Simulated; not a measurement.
**CsCl: band-structure calculation**

The run: band-structure calculation of CsCl (2 atoms in the cell). Method and program: DFT, PBE, plane waves, PAW, no spin polarisation.

The structure was built on a prototype by a generator. The geometry comes from this level: r2SCAN (a point of a series of strains). It belongs to a series of runs on one base structure; here: hydrostatic strain -5.2%. Figures and captions count atoms from 1; the log counts them from 0 in places.

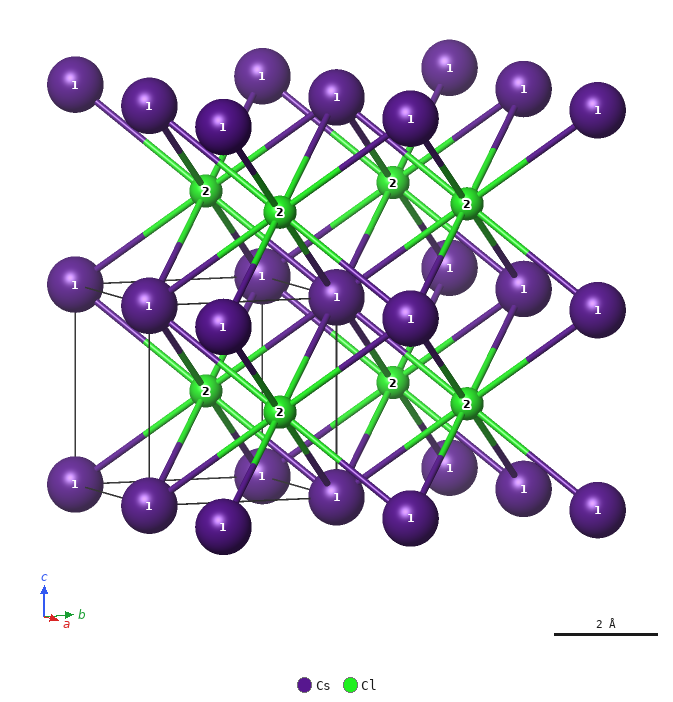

Fig. 1: The structure as given in the input (ball-and-stick view of the cell of the calculation, repeated 2 × 2 × 2, seen slightly off an axis; atoms are numbered from 1 in the order of the input). Near neighbours in the crystal (not all of them lie inside the picture): Cs has 8 Cl at 3.40 Å; Cl has 8 Cs at 3.40 Å.

## The input
```yaml
crystal:
  lattice:
    - [3.924118532, 0.0, 0.0]
    - [0.0, 3.924118532, 0.0]
    - [0.0, 0.0, 3.924118532]
  atoms:
    - { symbol: Cs, position: [0.0, 0.0, 0.0] }
    - { symbol: Cl, position: [0.5, 0.5, 0.5] }
kpoints:
  mp_grid: { grid: [6, 6, 6] }
  band_path:
    path: [[0.0, 0.0, 0.0], [0.0, 0.5, 0.0], [0.5, 0.5, 0.0], [0.5, 0.5, 0.5]]
    npoints: 1
hamiltonian:
  xc: pbe
scf:
  occupations: { method: fermi_dirac, width: 0.02 }
  n_extra_bands: 4
output:
  forces: true
  stress: true
  eigenvalues: true
```

Machine: 4 threads of an x86-64 CPU, shared host.

Run as:
```bash
dft run input.yaml --threads 4 --pin off --max-ram 3686MiB --backend cpu --events-out ev --progress --plain --runs-dir out
```

## The program's output
```
scf.n_extra_bands = 4 over 8 filled bands (N_el = 16.0): the run solves 12 bands
Engine: dft, x86_64-unknown-linux-gnu
Pseudopotentials: kind: paw
Pseudopotential: Cs, paw, valence charge 9, recommended cutoff 420 eV (normal), Cs.paw
Pseudopotential: Cl, paw, valence charge 7, recommended cutoff 420 eV (normal), Cl.paw
Functional definition: PBE
  parameter kappa = 0.804
  parameter beta = 0.06672455060314922
  exchange = pbe_x(kappa = kappa, mu = beta*pi^2/3)
  correlation = pbe_c(beta = beta)
Crystal: 2 atoms, lattice volume = 60.426 Å³
Basis set: ecut = 420 eV, 1189 PW (Γ), exchange–correlation on 54×54×54 points (8 copies of the dense FFT grid, shifted against one another)
Bands: 12, of which v1, the nominal top of the filled ones, is band 8 counted from 1 (7 counted from 0)
Symmetry: 48 space group operations
Space group: Pm-3m (ITA 221), of the structure as read, at distance tolerance 3.9e-5 Å
k-points: 20 of 216
Non-local potential: Cs, projectors of the file, l = 0: 3, l = 1: 2, l = 2: 2, l = 3: 2
Non-local potential: Cl, projectors of the file, l = 0: 2, l = 1: 2, l = 2: 2
PAW form: soft (Blöchl's): semilocal exchange-correlation on the pseudo side does not see the compensation charge
PAW one-centre angular grid: Cs, 194 points (default); XC on 64 Gauss nodes
PAW one-centre angular grid: Cl, 110 points (default); XC on 64 Gauss nodes
Initial density: superposition of atomic densities (neutral atoms: chi_scale 0, normalization atom), corrected by the library's trained network
Initial wavefunctions: pseudopotential atomic-orbital guess
Functional: x = pbe(κ = 0.804, μ = 0.2195149727645171), c = pbe(β = 0.06672455060314922)
SCF iter   1: F=—  HF=-6753.953856 eV  |F-HF|=—  |Δ(HF+E_count)|=         —  Δρ=3.10e-4  dr2=3.23e-5  ethr=1.77e-3  ⟨swp⟩=7.6  Hψ=1652  notcnv=0
preconditioner: auto → none  [insulator: Δε(μ)=5.189 eV  Ē_g=12.512 eV  σ=0.020 eV  W_gap=1.00  n_scr=6 (ndim 8)  ℏωp=17.9 eV  f_vac=0.000  D(μ)=0.00/eV (n_scr^D=0)  ε∞_Penn≈3.0]
SCF iter   2: F=—  HF=-6753.954167 eV  |F-HF|=—  |Δ(HF+E_count)|=   3.11e-4  Δρ=2.62e-4  dr2=5.20e-5  ethr=2.02e-7  ⟨swp⟩=3.1  Hψ=710  notcnv=0
SCF iter   3: F=—  HF=-6753.954175 eV  |F-HF|=—  |Δ(HF+E_count)|=   8.15e-6  Δρ=1.04e-4  dr2=4.31e-6  ethr=2.02e-7  ⟨swp⟩=2.0  Hψ=380  notcnv=0
SCF iter   4: F=—  HF=-6753.954184 eV  |F-HF|=—  |Δ(HF+E_count)|=   8.13e-6  Δρ=3.73e-5  dr2=4.54e-7  ethr=2.69e-8  ⟨swp⟩=2.0  Hψ=373  notcnv=0
SCF iter   5: F=—  HF=-6753.954185 eV  |F-HF|=—  |Δ(HF+E_count)|=   1.72e-6  Δρ=2.24e-5  dr2=3.96e-7  ethr=2.84e-9  ⟨swp⟩=2.0  Hψ=400  notcnv=0
SCF iter   6: F=-6753.954185 eV  HF=-6753.954185 eV  |F-HF|=1.45e-8  |Δ(HF+E_count)|=   1.46e-7  Δρ=5.05e-6  dr2=2.03e-8  ethr=6.25e-10  ⟨swp⟩=3.0  Hψ=989  notcnv=0
SCF 1 converged in 6 iterations: F = -6753.954185 eV  dr2 = 2.03e-8
  greatest PAW one-centre occupation: 0.926 electrons in one spin orbital (limit 2), on the Cs atom at site 0 (counted from 0), in its partial waves of l = 0
NSCF: frozen V_eff on 4 k-points
SCF converged after 6 iterations
Free energy (F): -6753.954185 eV
Harris-Foulkes:  -6753.954185 eV  (|F-HF|=1.45e-8)
Internal energy: -6753.954185 eV  (E = F + TS)
E sigma→0 (E₀):  -6753.954185 eV
Fermi energy:    7.032171 eV
--- Per-component energies (eV) ---
  E_band       = -31.616139
  E_kinetic    = 307.057926
  E_local      = -367.373560  (includes V_loc(G=0)·N_el)
  E_nonlocal   = 58.752412
  E_hartree    = 119.584797
  E_xc         = -283.745225
  E_vxc        = -251.576500  (∫ρ·V_xc dr)
  E_paw        = -5726.089627  (= ΣΔE_a)
  E_vpaw       = -17.643432  (= ΣTr[D̂ρ^β])
  E_aug_tail   = 0.000088  (compensation charges beyond the density's cutoff)
  E_ewald      = -862.140996
  E_smearing   = -0.000000  (= −TS)
  E_closure    = 0.000000  (closes the sum)
  Σ components = -6753.954185   (vs F -6753.954185, Δ=0.00e0)
--- Forces (eV/Å), atoms counted from 1 ---
  atom   1  Cs    -0.00000000     0.00000000     0.00000000
  atom   2  Cl     0.00000000     0.00000000     0.00000000
  max |Σ_I F_I| component: 1.16e-29 eV/Å
--- Stress (GPa, compression-positive) ---
        5.085136       0.000000       0.000000
        0.000000       5.085136       0.000000
        0.000000       0.000000       5.085136
  P = ⅓ Tr σ = 5.0851 GPa (50.851 kbar)
--- Band table (eV; the first three rows and the last of 20) ---
  k-point 0: bands = ["-14.8073", "-7.9854", "-1.1768", "-1.1768", "-1.1768", "4.4303", "4.4303", "4.4303", "9.6252", "9.6252", "10.4598", "14.9482"]
  k-point 1: bands = ["-14.7698", "-8.0156", "-1.3698", "-1.1177", "-1.1177", "3.9812", "4.3325", "4.3325", "9.8367", "10.3995", "11.2180", "14.6971"]
  k-point 2: bands = ["-14.6925", "-8.0846", "-1.6931", "-0.9926", "-0.9926", "3.2422", "4.1261", "4.1261", "10.4073", "11.9831", "12.9989", "14.1826"]
  k-point 19: bands = ["-14.4164", "-7.7737", "-1.9082", "-1.9082", "-1.9082", "2.8985", "2.8985", "2.8985", "13.6156", "13.6156", "13.6156", "15.7329"]
```

## File bands.tsv
```
# k_distance	band_0	band_1	band_2	band_3	band_4	band_5	band_6	band_7	band_8	band_9	band_10	band_11
# fermi_ev = 7.032171
# lock_threshold_ev = 1e-6
# [0, 0, 0] at k_distance = 0.000000
# [0, 0.5, 0] at k_distance = 0.800586
# [0.5, 0.5, 0] at k_distance = 1.601171
# [0.5, 0.5, 0.5] at k_distance = 2.401757
# levels_relative_to = fermi_ev
# free_energy_ev = -6753.954185
# largest_residual_norms_ev = 7.440e-4 5.793e-4 2.146e-4 2.394e-4 2.796e-4 1.002e-3 1.090e-3 1.196e-3 5.988e-4 6.862e-4 8.161e-4 2.273e-3
0.000000	-21.839475	-15.017553	-8.208952	-8.208952	-8.208952	-2.601822	-2.601822	-2.601822	2.593043	2.593043	3.427637	7.916006
0.800586	-21.684865	-15.155721	-8.860320	-7.958409	-7.958409	-4.111006	-3.014975	-3.014975	3.838379	5.762967	6.240174	7.303154
1.601171	-21.562137	-14.932605	-9.353121	-9.353121	-7.819705	-3.047001	-3.047001	-2.782928	3.464132	3.524281	5.498856	5.498856
2.401757	-21.448552	-14.805870	-8.940415	-8.940415	-8.940415	-4.133680	-4.133680	-4.133680	6.583409	6.583409	6.583409	8.700744
```

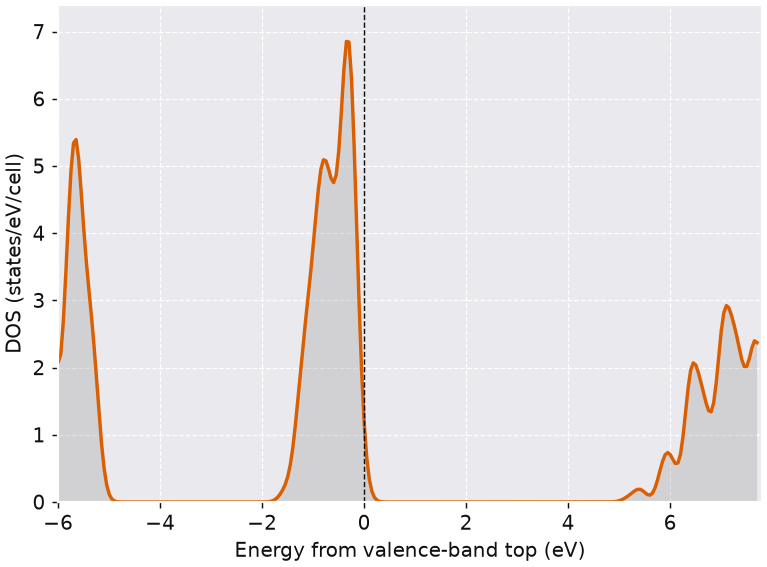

Fig. 2: Density of states (the curve is built from the levels of the k mesh with Gaussians 0.3 eV wide, which also blur the band edges), with energies from the valence-band top. There is a gap of 5.19 eV on the k-point mesh. Small ripples come from the finite k-point mesh.

## Results in brief

```csv
quantity,value
outcome,converged
space group (tolerance 0.01 Å),Pm-3m (221)
electrons treated,16
free energy,−6753.9542 eV
Fermi energy,7.032 eV
gap on the k-point mesh,5.19 eV
pressure,5.09 GPa
largest force (length of the vector),under 0.001 eV/Å
wall time,5.6 s (CPU time 4 s)
peak memory,0.33 GiB
```

## Remarks

The cell is under a pressure of 5.1 GPa at this level, so it is not at its volume of zero pressure.
